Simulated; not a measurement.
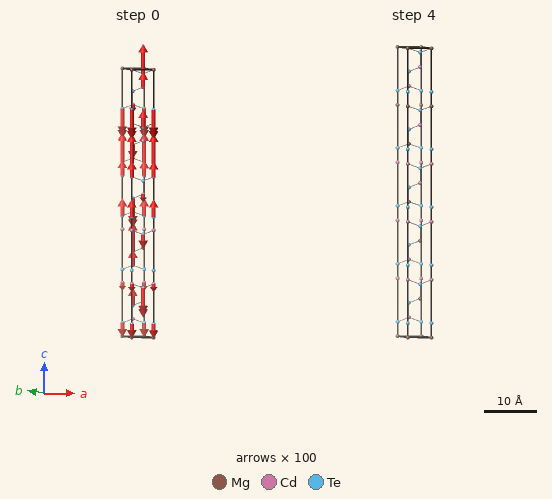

The structure of a crystal of Mg2Cd3Te5 (a generated structure, set up in R3m) (coarse preliminary run) before (left) and after (right) a relaxation, at one scale. The red arrows give the displacements (the part carried along by the change of the cell is left out), 100 times their true length.

Style: ball-and-stick. Shown: the conventional cell (3 times the calculation's cell), from a free direction. Lengths and directions refer to the drawn axes.

The calculation used DFT PBE, scalar-relativistic, plane waves, PAW. Settings: plane-wave cutoff 420 eV; k-point mesh 6 × 6 × 6; occupations gaussian; smearing width 0.1 eV; no spin polarisation; cell and atoms relaxed; force threshold 0.04 eV/Å; at most 70 steps.

> Summarise the run.

After 3 accepted moves (4 points after the start) the energy has fallen by 286 meV per atom. Largest force component: 0.65 eV/Å at the start, 0.012 eV/Å at the end. Pressure: 14.78 GPa at the start and 0.21 GPa at the end. The SCF was repeated once at an unchanged geometry on a basis and grid sized afresh for the cell, which shifted the energy by 1.5 meV per atom at most. The largest move relative to the cell is that of a Te atom, 0.058 Å along +c. Largest moves by element: Te 0.058 Å, Mg 0.032 Å, Cd 0.031 Å. The drawn cell changes as follows: a = b 4.288 → 4.644 Å (+8.3 %), c 52.522 → 56.725 Å (+8.0 %); the volume changes by +26.6 %. Among the contacts that change: Cd–Te 2.626 → 2.856 Å, Mg–Te 2.626 → 2.816 Å. The space group stays R3m (No. 160). The run took 110 s on 4 threads of Intel(R) Xeon(R) Platinum 8259CL CPU @ 2.50GHz (Skylake/Cascade Lake) (shared host), peak memory 1.5 GiB.
